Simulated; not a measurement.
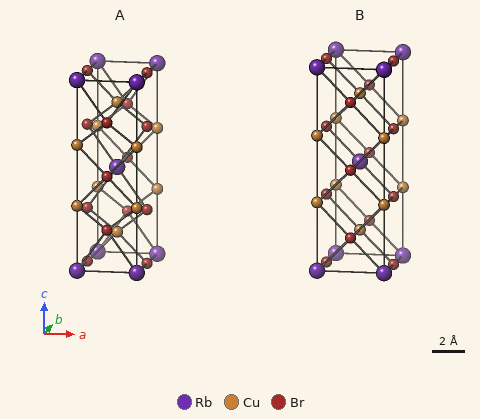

Two geometries of solid RbCu2Br3 (built on the NaPr2Se3-71 type type), drawn at one scale. One is the start of a relaxation, the other its converged end. A ball-and-stick model of the conventional cell (2 times the calculation's cell), seen slightly off an axis. Lengths and directions refer to the drawn axes.

Theory: DFT, PBEsol, plane waves, PAW. (plane-wave cutoff 420 eV; k-point mesh 6 × 6 × 6; occupations fermi dirac; smearing width 0.03 eV; no spin polarisation; cell and atoms relaxed; force threshold 0.01 eV/Å; at most 120 steps)

Question: Which of the two is the end point?

Answer: Structure A is the relaxed one. After 9 accepted moves (10 points after the start) the energy has fallen by 308 meV per atom. The largest force component goes from 1.6 to 0.0077 eV/Å. The pressure goes from −2.75 to 0.01 GPa. At 1 point the geometry stayed and the basis and grid were re-selected for the new cell (energy shift of 0.5 meV per atom at most each time). The largest moves relative to the cell, 0.63 Å, are those of Br atoms. By element the largest moves are Br 0.63 Å, Cu 0.05 Å. Rb stays in place. The drawn cell changes as follows: a 4.290 → 3.825 Å (−10.8 %), b 6.075 → 6.607 Å (+8.8 %), c 13.000 → 12.182 Å (−6.3 %); the volume changes by −9.1 %. Near-neighbour distances that change, for instance: Br–Cu 3.072 → 2.421 Å, Br–Cu 3.038 → 3.380 Å, Br–Cu 3.026 → 2.729 Å, Br–Rb 3.038 → 3.304 Å. Bond angles that change, for instance: Rb–Br–Rb 89.4° → 71.4°, Br–Rb–Br 90.6° → 108.6°, Br–Rb–Br 89.4° → 71.4°. The space group stays Immm (No. 71).

The PBEsol relaxation behind this (6 atoms in its input) took 96 s of wall time on 2 threads of AMD EPYC 7R43 (Zen 3), with a peak memory of 0.62 GiB. Launch command: `dft run input.yaml --threads 2 --pin off --max-ram 2211MiB --backend cpu --events-out ev --progress --plain --runs-dir out`. The host was shared, so the time is rough. The program was a development build.
